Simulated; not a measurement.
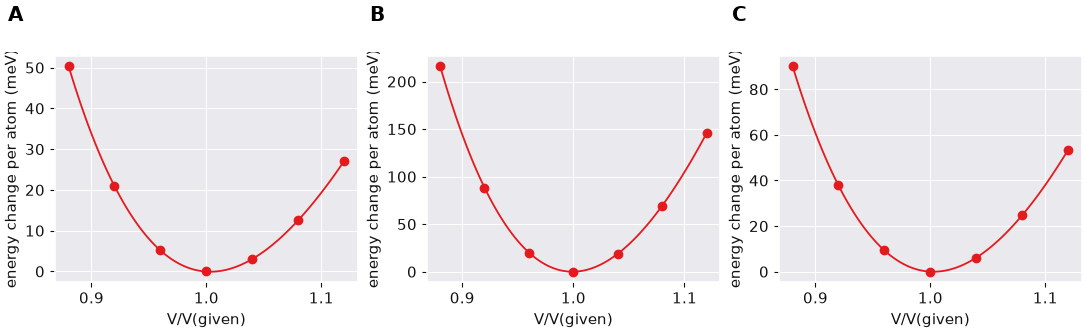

Each panel shows the energy change per atom against V/V(given) for one of these solids: In, P6/mmm (No. 191), 29.3 Å³/atom; Re, Fd-3m (No. 227), 22.9 Å³/atom; Sb, P6_3/mmc (No. 194), 28.0 Å³/atom.

Calculation: plane-wave DFT, scalar-relativistic PAW made under PBE with cores redone for the functional, no dispersion; the given relaxed cell is scaled uniformly, energy at zero smearing counts from the unscaled cell, pressure at the given Fermi-Dirac smearing is positive in compression. Level: RPBE, no spin polarisation.

Which panel belongs to which solid?

Answer. A is In (energy change per atom from 0.00 meV to 50.43 meV, V0 29.37 Å³/atom, B0 27.7 GPa); B is Re (energy change per atom from 0 meV to 216 meV, V0 22.86 Å³/atom, B0 171 GPa); C is Sb (energy change per atom from 0.00 meV to 90.25 meV, V0 28.11 Å³/atom, B0 54.4 GPa).

Cost: 21 timed runs behind this (RPBE equation of state; inputs of 2 to 3 atoms) took 1.3 to 4.4 s of wall time each (median 2 s), on 2 threads of Arm Neoverse V1 (where recorded). Some hosts were shared with other jobs. The program was a development build.
